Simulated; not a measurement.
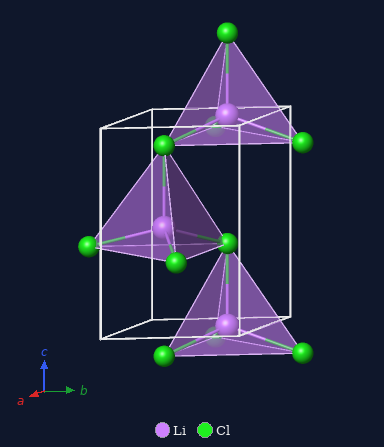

An orthographic polyhedral view of the structure, slightly off an axis. The edges of the conventional unit cell are marked. Some neighbours outside the box are added.

LiCl, wurtzite, space group P6_3mc (No. 186), a = 4.099 Å, b = 4.099 Å, c = 6.224 Å, α = 90.00°, β = 90.00°, γ = 120.00°. The structure comes from a structure type filled with these elements by a generator (whether the compound takes this form wasn't checked). The cell was then strained or its atoms displaced on purpose. A calculation with the program used it as input.

This one geometry was computed with an electronic-structure code (DFT, plane waves, PAW) at three levels of theory: r2SCAN, HSE06 and PBE. It was relaxed with r2SCAN and then strained.

How does the band gap change with the level of theory?

Answer. PBE: a gap of 5.58 eV, direct; r2SCAN: a gap of 6.23 eV, direct; HSE06: a gap of 6.89 eV, direct.

Collect the results in a table.

Answer.
| level | cutoff (eV) | k-mesh of the run's cell | gap (eV) | pressure (GPa) |
| --- | --- | --- | --- | --- |
| r2SCAN | 500 | 12×12×4 | 6.23 | -2.2 |
| HSE06 | 420 | 6×6×4 | 6.89 | -2.0 |
| PBE | 420 | 12×12×4 | 5.58 | -1.6 |

Gaps are taken on the k-mesh, the band path or extra points of each run.

Wall times with 4 atoms in the input: PBE single point, 3.3 s; r2SCAN single point, 6.7 s; HSE06 single point, 61 s. They ran on 4 threads (processor not recorded). Launch command: `dft run input.yaml --threads 4 --pin off --max-ram 3686MiB --backend cpu --events-out ev --progress --plain --runs-dir out`. The times give a sense of scale, and aren't a controlled comparison. The program was a development build.
